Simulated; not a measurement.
**Band-structure calculation, with input and output: Ga**

Ga (Im-3m, 1 atom in the cell), computed with DFT, PBE, all-electron LAPW, scalar-relativistic, no spin polarisation.

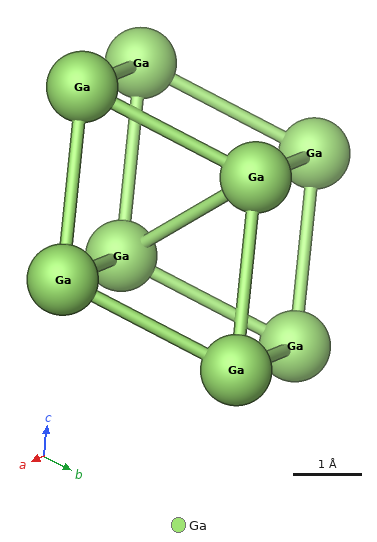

The structure (ball-and-stick view of the cell of the calculation, seen slightly off an axis). Near neighbours in the crystal (not all of them lie inside the picture): Ga has 8 Ga at 2.92 Å.

Input
```yaml
crystal:
  lattice:
    - [-1.6878157453, 1.6878157453, 1.6878157453]
    - [1.6878157453, -1.6878157453, 1.6878157453]
    - [1.6878157453, 1.6878157453, -1.6878157453]
  atoms:
    - { symbol: Ga, position: [0.0, 0.0, 0.0] }
kpoints:
  mp_grid: { grid: [16, 16, 16] }
  band_path:
    path:
      - [0.0, 0.0, 0.0]
      - [0.5, -0.5, 0.5]
      - [0.0, 0.0, 0.5]
      - [0.0, 0.0, 0.0]
      - [0.25, 0.25, 0.25]
      - [0.5, -0.5, 0.5]
      - [0.25, 0.25, 0.25]
      - [0.0, 0.0, 0.5]
    npoints: 14
scf:
  occupations: { method: fermi_dirac, width: 0.08 }
hamiltonian:
  xc: pbe
  pseudopotentials: { kind: all_electron, lapw: { basis_error: 0.001 } }
output:
  forces: true
  stress: true
  eigenvalues: true
  populations: true
  dos: { projected: true, de: 0.2, e_range: [-14, 8] }
```

Run on 1 thread of Intel Xeon (Granite Rapids), 64 GiB of memory available, shared host.

Run as:
```bash
dft run input.yaml --threads 1 --pin off --max-ram 2048MiB --backend cpu --events-out ev --progress --plain --runs-dir out
```

What the program printed
```
Ga: projections on atomic orbitals take those of the free atom 1s2 2s2 2p6 3s2 3p6 3d10 4s2 4p1, of charge +0.00 (hamiltonian.pseudopotentials.projection_atoms)
LAPW: plane waves up to 7.369 Å⁻¹, error target 1.0e-3 eV per atom; small_component_spin mean_spin; Ga in spheres of 1.462 Å, 21 of its electrons in bands, Dirac shells [] (how accurate: hamiltonian.pseudopotentials.lapw.basis_error, Limitations)
Engine: dft, x86_64-unknown-linux-gnu
Pseudopotentials: kind: all_electron
Pseudopotential: Ga, LAPW, valence charge 21, lapw/all_electron/scalar/gaussian/Ga, Koelling and Harmon's equation, gaussian nucleus
Functional definition: PBE
  parameter kappa = 0.804
  parameter beta = 0.06672455060314922
  exchange = pbe_x(kappa = kappa, mu = beta*pi^2/3)
  correlation = pbe_c(beta = beta)
Crystal: 1 atoms, lattice volume = 19.232 Å³
Basis set: ecut = 206.90127986073938 eV, 135 PW (Γ), exchange–correlation at level 2
Bands: 15, of which v1, the nominal top of the filled ones, is band 11 counted from 1 (10 counted from 0)
Symmetry: 48 space group operations
Space group: Im-3m (ITA 229), of the structure as read, at distance tolerance 2.7e-5 Å
k-points: 145 of 4096
Non-local potential: Ga, projectors of the file, none
Initial density: superposition of atomic densities (chi_scale 0.1, normalization cell)
Initial wavefunctions: plane waves of lowest kinetic energy (no species holds an atomic orbital)
Functional: x = pbe(κ = 0.804, μ = 0.2195149727645171), c = pbe(β = 0.06672455060314922)
iter 1 solved again at ethr=2.82e-5 eV; its pass at ethr=1.00e-1 eV (dr2=5.91e-3 eV) is discarded
SCF iter   1: F=—  HF=-52899.840445 eV  |F-HF|=—  |Δ(HF+E_count)|=         —  Δρ=7.09e-3  dr2=5.94e-3  ethr=2.82e-5  ⟨swp⟩=3.5  Hψ=15487  notcnv=0
preconditioner: auto → Kerker (q_TF=auto, 2.769 Å⁻¹)  [metal: Δε(μ)=0.032 eV  Ē_g=21.007 eV  σ=0.080 eV  W_gap=0.10  n_scr=12 (ndim 8)  ℏωp=30.5 eV  f_vac=0.000  D(μ)=0.56/eV (n_scr^D=0)]
SCF iter   2: F=—  HF=-52899.815642 eV  |F-HF|=—  |Δ(HF+E_count)|=   2.48e-2  Δρ=3.72e-3  dr2=1.93e-3  ethr=2.82e-5  ⟨swp⟩=2.0  Hψ=6179  notcnv=0
SCF iter   3: F=—  HF=-52899.811109 eV  |F-HF|=—  |Δ(HF+E_count)|=   4.53e-3  Δρ=2.78e-3  dr2=1.21e-3  ethr=9.20e-6  ⟨swp⟩=2.0  Hψ=6178  notcnv=0
SCF iter   4: F=—  HF=-52899.810403 eV  |F-HF|=—  |Δ(HF+E_count)|=   7.06e-4  Δρ=1.58e-3  dr2=4.56e-4  ethr=5.74e-6  ⟨swp⟩=2.0  Hψ=6178  notcnv=0
SCF iter   5: F=—  HF=-52899.810299 eV  |F-HF|=—  |Δ(HF+E_count)|=   1.03e-4  Δρ=4.51e-4  dr2=4.63e-5  ethr=2.17e-6  ⟨swp⟩=2.0  Hψ=6178  notcnv=0
iter 6 solved again at ethr=4.28e-9 eV; its pass at ethr=2.21e-7 eV (dr2=8.98e-7 eV) is discarded
SCF iter   6: F=—  HF=-52899.810297 eV  |F-HF|=—  |Δ(HF+E_count)|=   1.94e-6  Δρ=6.25e-5  dr2=8.95e-7  ethr=4.28e-9  ⟨swp⟩=2.0  Hψ=10477  notcnv=0
SCF iter   7: F=-52899.810297 eV  HF=-52899.810297 eV  |F-HF|=6.16e-9  |Δ(HF+E_count)|=   5.59e-8  Δρ=8.65e-6  dr2=1.11e-8  ethr=4.26e-9  ⟨swp⟩=2.0  Hψ=6178  notcnv=0
SCF 1 converged in 7 iterations: F = -52899.810297 eV  dr2 = 1.11e-8
```

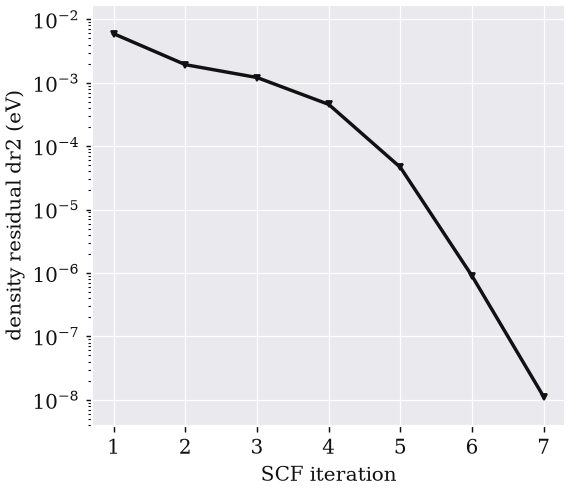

Convergence of the self-consistent field: density residual dr2 against the SCF iteration. The residual falls at every step.

```
NSCF: frozen V_eff on 99 k-points
SCF converged after 7 iterations
Free energy (F): -52899.810297 eV
Harris-Foulkes:  -52899.810297 eV  (|F-HF|=6.16e-9)
Internal energy: -52899.799190 eV  (E = F + TS)
E sigma→0 (E₀):  -52899.804744 eV
Entropy (-TS):   -0.011107 eV (-11.107 meV/atom)
Fermi energy:    11.502481 eV
--- Per-component energies (eV) ---
  E_band       = -773.865289
  E_kinetic    = 53940.057371
  E_xc         = -2059.140325
  E_electrostatic = -104780.716236  (all electrons and nuclei)
  E_smearing   = -0.011107  (= −TS)
  E_closure    = 0.000000  (closes the sum)
  E_atoms      = -52896.944559  (free atoms, spherical and without spin; not in F)
  Σ components = -52899.810297   (vs F -52899.810297, Δ=0.00e0)
  Basis errors (estimates in eV, not in F): energy 2.5e-4 per atom: plane waves 2.4e-4 (1.3e-4 summed), levels above the bands 5.3e-77, relativity 1.5e-8, radial functions 5.6e-6, core shells 3.1e-15; eigenvalues (radial functions only) 1.5e-4; not estimated: angular momenta, meshes, grids; target (lapw.basis_error) 1.0e-3; muffin-tin radii Ga 1.462 Å
--- Forces (eV/Å), atoms counted from 1 ---
  atom   1  Ga    -0.00000000     0.00000000     0.00000000
  max |Σ_I F_I| component: 2.05e-31 eV/Å
--- Stress (GPa, compression-positive) ---
        0.053877      -0.000000       0.000000
       -0.000000       0.053877      -0.000000
        0.000000      -0.000000       0.053877
  P = ⅓ Tr σ = 0.0539 GPa (0.539 kbar)
--- Band table (eV; the first three rows and the last of 145) ---
  k-point 0: bands = ["-132.2145", "-82.9444", "-82.9444", "-82.9444", "-3.4064", "-3.4064", "-3.4064", "-3.2276", "-3.2276", "0.5958", "23.8355", "23.8355", "23.8355", "28.2534", "28.2534"]
  k-point 1: bands = ["-132.2145", "-82.9445", "-82.9445", "-82.9444", "-3.4094", "-3.4041", "-3.3957", "-3.2307", "-3.2276", "0.7004", "22.8536", "23.3215", "23.6656", "27.1049", "27.1937"]
  k-point 2: bands = ["-132.2145", "-82.9449", "-82.9446", "-82.9444", "-3.4181", "-3.3992", "-3.3652", "-3.2389", "-3.2277", "1.0158", "20.6714", "22.2843", "23.1882", "25.9291", "26.0146"]
  k-point 144: bands = ["-132.2140", "-82.9473", "-82.9473", "-82.9473", "-3.5006", "-3.5006", "-3.1429", "-3.1429", "-3.1429", "12.7897", "13.1018", "13.1018", "13.1018", "17.2198", "17.2198"]
--- Löwdin populations: 1 site ---
  site symbol       q [e]
     0     Ga     30.9844
  spilling = 0.000503 (of n_electrons = 31.000000)
```

File dos.tsv
```
# E-E_F[eV]	g_bin_mean(E)[states/eV]	N(E)
# format = dft-dos/2
# fermi_ev = 11.502481
# fermi_mp_grid = 16 16 16
# fermi_mp_shift = 0 0 0
# tetrahedron_fermi_ev = 11.531342
# g_bin_mean(E): the states in a bin one row spacing wide, centred on E, divided by that spacing. States that the method places at a single energy (under output.dos.method: tetrahedron, those of a tetrahedron whose four corners have one energy) are counted whole in the row whose bin holds that energy (on the edge of two bins, in the lower row). The sum of g_bin_mean over a run of rows, times the row spacing, is the number of states from half a spacing under the first of them to half a spacing over the last (a plain sum, not the trapezoid rule).
-14.000000	0.000000e0	1.800000e1
-13.800000	0.000000e0	1.800000e1
-13.600000	0.000000e0	1.800000e1
-13.400000	0.000000e0	1.800000e1
-13.200000	0.000000e0	1.800000e1
-13.000000	0.000000e0	1.800000e1
-12.800000	0.000000e0	1.800000e1
-12.600000	0.000000e0	1.800000e1
-12.400000	0.000000e0	1.800000e1
-12.200000	0.000000e0	1.800000e1
-12.000000	0.000000e0	1.800000e1
-11.800000	0.000000e0	1.800000e1
-11.600000	0.000000e0	1.800000e1
-11.400000	0.000000e0	1.800000e1
-11.200000	0.000000e0	1.800000e1
-11.000000	2.149574e-6	1.800000e1
-10.800000	3.016948e-2	1.800170e1
-10.600000	6.661237e-2	1.801205e1
-10.400000	8.591710e-2	1.802746e1
-10.200000	1.045335e-1	1.804672e1
-10.000000	1.167381e-1	1.806880e1
-9.800000	1.311438e-1	1.809353e1
-9.600000	1.416110e-1	1.812097e1
-9.400000	1.514340e-1	1.815022e1
-9.200000	1.627654e-1	1.818161e1
-9.000000	1.719223e-1	1.821520e1
-8.800000	1.797181e-1	1.825033e1
-8.600000	1.883590e-1	1.828712e1
-8.400000	1.977954e-1	1.832573e1
-8.200000	2.052736e-1	1.836611e1
-8.000000	2.120886e-1	1.840783e1
-7.800000	2.196026e-1	1.845098e1
-7.600000	2.273691e-1	1.849567e1
-7.400000	2.352686e-1	1.854196e1
-7.200000	2.416411e-1	1.858967e1
-7.000000	2.481081e-1	1.863864e1
-6.800000	2.549615e-1	1.868893e1
-6.600000	2.622107e-1	1.874064e1
-6.400000	2.697203e-1	1.879384e1
-6.200000	2.764169e-1	1.884847e1
-6.000000	2.831816e-1	1.890442e1
-5.800000	2.903980e-1	1.896176e1
-5.600000	2.984638e-1	1.902062e1
-5.400000	3.083593e-1	1.908124e1
-5.200000	3.209367e-1	1.914411e1
-5.000000	3.374392e-1	1.920971e1
-4.800000	3.794990e-1	1.928125e1
-4.600000	3.946723e-1	1.935916e1
-4.400000	4.014974e-1	1.943982e1
-4.200000	3.602644e-1	1.951624e1
-4.000000	3.231903e-1	1.958415e1
-3.800000	3.246616e-1	1.964659e1
-3.600000	3.007430e-1	1.971185e1
-3.400000	2.833200e-1	1.976901e1
-3.200000	3.013229e-1	1.982780e1
-3.000000	2.975135e-1	1.988730e1
-2.800000	2.769483e-1	1.994705e1
-2.600000	2.887056e-1	2.000185e1
-2.400000	2.880537e-1	2.005949e1
-2.200000	2.943563e-1	2.011702e1
-2.000000	3.233005e-1	2.017874e1
-1.800000	3.550897e-1	2.024581e1
-1.600000	4.198886e-1	2.032328e1
-1.400000	4.715358e-1	2.041413e1
-1.200000	4.365552e-1	2.050529e1
-1.000000	4.154489e-1	2.059039e1
-0.800000	4.100929e-1	2.067109e1
-0.600000	3.958510e-1	2.075352e1
-0.400000	3.951259e-1	2.083193e1
-0.200000	3.848753e-1	2.091029e1
0.000000	4.207814e-1	2.098797e1
0.200000	4.209995e-1	2.107487e1
0.400000	4.269912e-1	2.115926e1
0.600000	4.369015e-1	2.124611e1
0.800000	4.375934e-1	2.133335e1
1.000000	4.471808e-1	2.142177e1
1.200000	4.529663e-1	2.151174e1
1.400000	4.651416e-1	2.160310e1
1.600000	5.043667e-1	2.169962e1
1.800000	5.081489e-1	2.180302e1
2.000000	4.947213e-1	2.190207e1
2.200000	4.920551e-1	2.200129e1
2.400000	4.784099e-1	2.209816e1
2.600000	4.761152e-1	2.219335e1
2.800000	4.737193e-1	2.228876e1
3.000000	4.679237e-1	2.238248e1
3.200000	4.762613e-1	2.247707e1
3.400000	4.744544e-1	2.257233e1
3.600000	4.721116e-1	2.266684e1
3.800000	4.765156e-1	2.276179e1
4.000000	4.707834e-1	2.285631e1
4.200000	4.749394e-1	2.295073e1
4.400000	4.832963e-1	2.304644e1
4.600000	4.863213e-1	2.314356e1
4.800000	4.854688e-1	2.324090e1
5.000000	4.811425e-1	2.333771e1
5.200000	4.802341e-1	2.343330e1
5.400000	4.927978e-1	2.353050e1
5.600000	5.097834e-1	2.363045e1
5.800000	5.007414e-1	2.373225e1
6.000000	5.193883e-1	2.383363e1
6.200000	5.315163e-1	2.393870e1
6.400000	5.666662e-1	2.404833e1
6.600000	5.808255e-1	2.416478e1
6.800000	5.561757e-1	2.427800e1
7.000000	5.516010e-1	2.438902e1
7.200000	5.495506e-1	2.449829e1
7.400000	5.683116e-1	2.460959e1
7.600000	5.986576e-1	2.472617e1
7.800000	6.295721e-1	2.484880e1
8.000000	6.833783e-1	2.497956e1
```

File populations.tsv
```
# site	symbol	l	j	q
# orbitals = lowdin
# n_electrons = 31.000000
# spilling = 0.000503
# projection_atom_Ga: 1s2 2s2 2p6 3s2 3p6 3d10 4s2 4p1
0	Ga	0_1S	-	1.999989
0	Ga	0_2S	-	1.999472
0	Ga	0_3S	-	1.987965
0	Ga	0_4S	-	1.317789
0	Ga	1_2P	-	5.999991
0	Ga	1_3P	-	5.996554
0	Ga	1_4P	-	1.691856
0	Ga	2_3D	-	9.990787
```

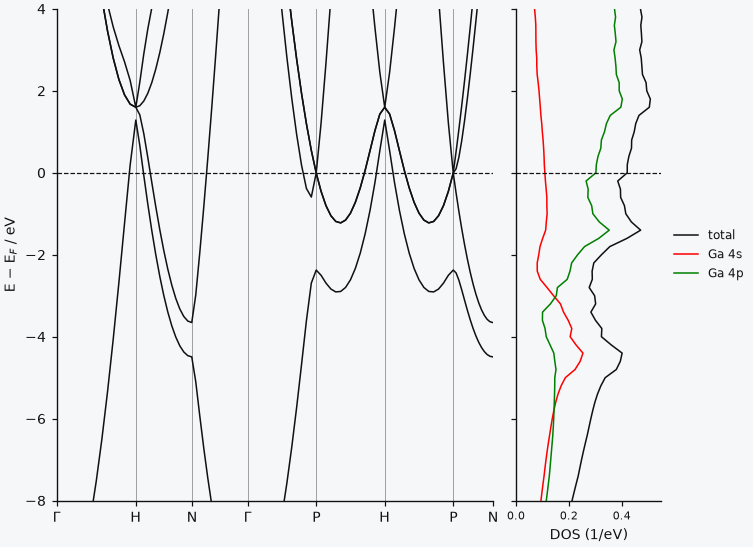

Band structure along Γ–H–N–Γ–P–H–P–N and density of states (projected on atomic shells), with energies from the Fermi level. Bands cross the Fermi level: a metal at this level of theory.

Key numbers

```csv
quantity,value
outcome,converged
space group (tolerance 0.01 Å),Im-3m (229)
electrons in bands,21
free energy,−52899.8103 eV
Fermi energy,11.502 eV
pressure,0.05 GPa
electronic character,metal
largest force (length of the vector),under 0.001 eV/Å
wall time,5.5 s
peak memory,0.32 GiB
```
